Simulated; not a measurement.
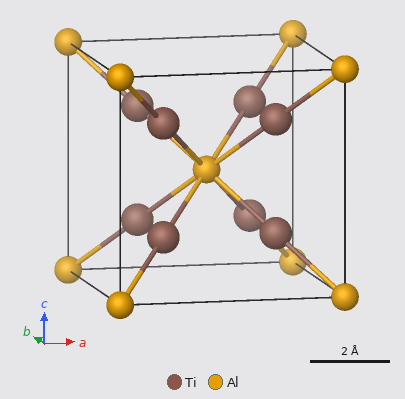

The crystal in a ball-and-stick representation, seen slightly off an axis. The lines enclose the conventional unit cell; boundary atoms appear with their images. Cell: a = 5.89 Å, b = 5.89 Å, c = 5.89 Å, α = 90.00°, β = 90.00°, γ = 90.00°.

Provenance: a structure type filled with these elements by a generator (whether the compound takes this form wasn't checked). Earlier steps of the study may have refined or changed the cell and positions. A calculation with the program used it as input.

### Caption:

Its composition is Ti4Al. The atoms follow space group Im-3m (No. 229); the Bravais lattice is body-centred cubic. One cell contains 8 Ti, 2 Al, 10 atoms in all. The neighbours of Ti are two Al in a linear arrangement at about 2.6 Å. Al bonds to eight Ti in a cubic arrangement at about 2.6 Å. Some metal-metal contacts may not be counted. The bonds build a three-dimensional framework.

Run with DFT PBE, scalar-relativistic, plane waves, PAW and these settings: a 420 eV plane-wave basis, k-points about 0.15 Å⁻¹ apart, Gaussian smearing of 0.1 eV, no spin polarisation.

### Predict the gap.

No gap: in this calculation bands cross the Fermi level.

### List the Bader charges.

Ti +0.31 e; Al -1.22 e.

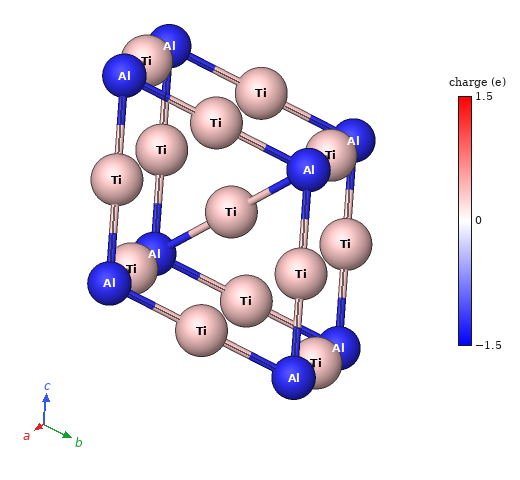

The atoms coloured by those charges. The run's cell of 5 atoms is drawn, so axes and origin can differ from the first picture.

### Do the forces and the stress vanish for this geometry?

Yes. All forces vanish to within 0.01 eV/Å. The pressure is 0.0 GPa, close to zero.

Time and hardware: the PBE single point behind this (5 atoms in its input) needed 50 s of wall time on one thread of Intel Xeon 6975P-C (Granite Rapids), with a peak memory of 0.53 GiB. Launch command: `dft run input.yaml --threads 1 --pin off --max-ram 2048MiB --backend cpu --events-out ev --progress --plain --runs-dir out`. The host was shared, and the program was a development build.
